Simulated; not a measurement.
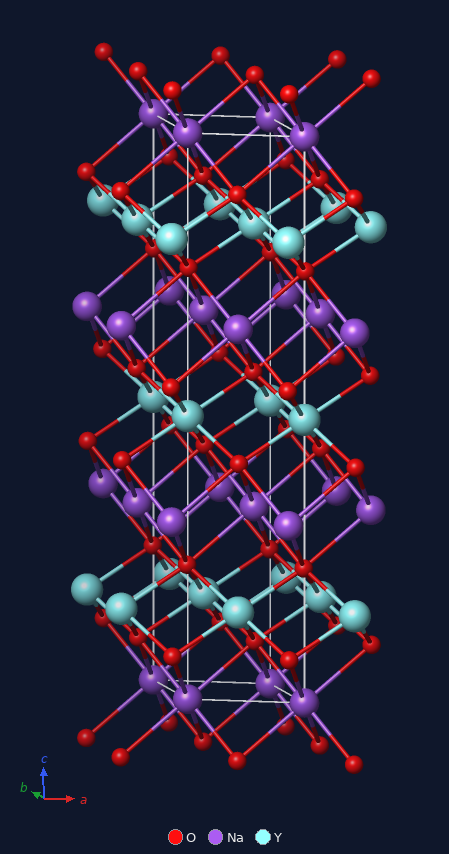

Structure drawing (ball-and-stick), viewed slightly off an axis. The parallelepiped is the drawn cell (a repeat of the simulation cell). The bonded neighbours beyond the faces are included.

NaYO2, a = 3.404 Å, b = 3.324 Å, c = 16.490 Å, α = 90.00°, β = 90.00°, γ = 117.66°. Strictly the space group is P-1 (No. 2, within 0.01 Å). It is a distorted form of a rhombohedral (trigonal R) structure, space group R-3m (No. 166) within 0.45 Å: α-NaFeO₂ type. Starting structure: a structure type filled with these elements by a generator (whether the compound takes this form wasn't checked). The cell was then strained or its atoms displaced on purpose. It was the input of a calculation with the program.

This one geometry was computed with an electronic-structure code (DFT, plane waves, PAW) at three levels of theory: r2SCAN, HSE06 and PBE. It was relaxed with r2SCAN and then strained.

**Which level gives the highest pressure at this volume, and what does that say about its equilibrium volume?**

Highest: PBE (2.5 GPa), which points to the largest equilibrium volume. Lowest, with the smallest volume: HSE06 (-0.4 GPa). Levels within 0.5 GPa of each other can't be told apart.

**How does the band gap change with the level of theory?**

PBE: a gap of 4.33 eV, direct; r2SCAN: a gap of 5.02 eV, indirect; HSE06: a gap of 5.91 eV, direct.

**Collect the results in a table.**

| level | cutoff (eV) | k-mesh of the run's cell | gap (eV) | pressure (GPa) |
| --- | --- | --- | --- | --- |
| r2SCAN | 500 | 8×8×8 | 5.02 | 0.1 |
| HSE06 | 420 | 6×6×6 | 5.91 | -0.4 |
| PBE | 420 | 8×8×8 | 4.33 | 2.5 |

Gaps are taken on the k-mesh or band path of each run.

Wall time of the runs with 4 atoms in the input: PBE single point, 4.3 s; r2SCAN single point, 12 s; HSE06 single point, 2 min. They ran on 4 threads (processor not recorded). Each time covers all that its run computed. The program was a development build.
